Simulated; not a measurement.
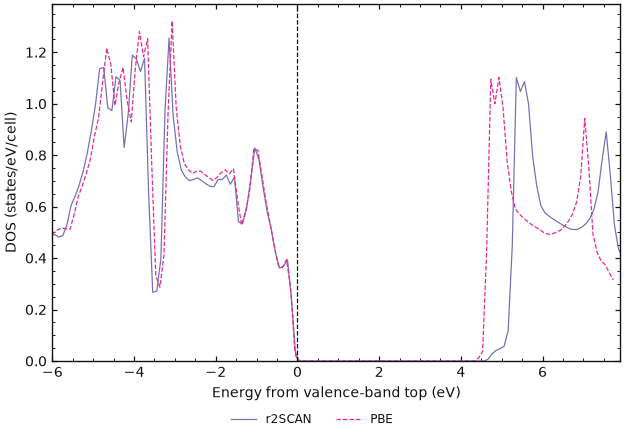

Total densities of states of BN, space group Cm, 2 atoms in the cell, by two methods on the same cell. Each is counted from its own valence-band top.

> What changes from one method to the other?

r2SCAN gives a gap of 4.64 eV and PBE gives a gap of 4.39 eV.

Settings. r2SCAN: DFT r2SCAN, scalar-relativistic, plane waves, PAW, no spin polarisation, 10×10×6 k mesh, 500 eV cutoff, Gaussian smearing of 0.02 eV. PBE: DFT PBE, scalar-relativistic, plane waves, PAW, no spin polarisation, 10×10×6 k mesh, 420 eV cutoff, Gaussian smearing of 0.02 eV.

Run times: of two timed runs behind this (inputs of 2 atoms), the shorter needed 49 s of wall time and the longer 53 s, on one thread of Intel Xeon Platinum 8488C (Sapphire Rapids). The hosts were shared, and the program was a development build.
